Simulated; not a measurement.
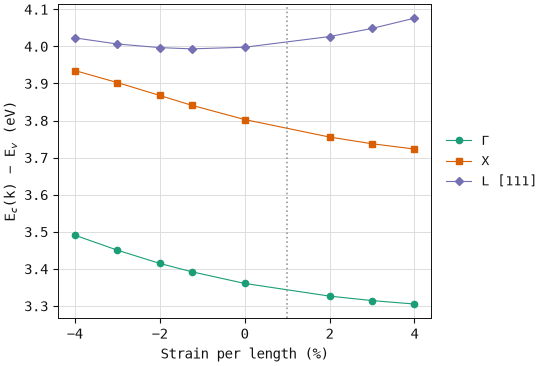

Lowest conduction level at each named k point, counted from the valence-band top at X. The names follow the standardised cell of this lattice; in reduced coordinates of the cell that was run, X is (0.5, 0, 0.5). One run is left out (dotted line).

System: fluorite-type ZrO$_{2}$, space group Fm-3m (No. 225), 3 atoms in the primitive cell, relaxed with r2SCAN; unstrained, cubic a = 5.089 Å. The cell is strained biaxially in the (111) plane; the length along [111] and the atoms are relaxed again with r2SCAN. Points keep the names and reduced coordinates of the unstrained primitive cell. PBE, built-in PAW set, no spin polarisation, no spin-orbit coupling, 8×8×8 k mesh, 420 eV cutoff, Fermi-Dirac smearing of 0.02 eV.

```csv
strain,Γ (eV),X (eV),L [111] (eV)
−4 %,3.49,3.94,4.02
−3 %,3.45,3.90,4.01
−2 %,3.41,3.87,4.00
−1.25 %,3.39,3.84,3.99
0 %,3.36,3.80,4.00
+2 %,3.33,3.76,4.03
+3 %,3.31,3.74,4.05
+4 %,3.31,3.72,4.08
```

Question: Estimate the values at +1 %.

Answer: Fits through the other points give 3.34 eV at Γ, 3.78 eV at X and 4.01 eV at L [111] (parabolas). The run itself gives 3.34, 3.78 and 4.01 eV, within 0.01 eV of the estimates.

Question: How fast do the levels move with strain?

Answer: Straight lines through the points have slopes of −23 at Γ and −27 at X (meV for each 1 % of strain). No slope is given for L [111], where the curve bends too much.

Question: Which of these conduction levels is lowest, and does that change?

Answer: The lowest is the one at Γ, over the whole range, so among these points the gap stays indirect.

LDA, GGA and most meta-GGA functionals understate gaps. The cell was built by a generator and needn't be a form met in nature. The usual form of ZrO2 is monoclinic (baddeleyite). L [1−1−1]/[1−11]/[11−1] is left out: the lowest level there has a kink along the series, as when two levels cross.

Time and hardware: 9 timed runs behind this (PBE single point; inputs of 3 atoms) needed 0.26 to 1 s of wall time each (median 0.91 s), on 2 to 4 threads of AMD EPYC 7R13 (Zen 3) or AMD EPYC 9R45 (Zen 5), where recorded. Launch command of the longest: `dft run input.yaml --threads 2 --pin off --max-ram 20275MiB --backend cpu --events-out ev --progress --plain --runs-dir out`. Some hosts were shared with other jobs. The program was a development build.
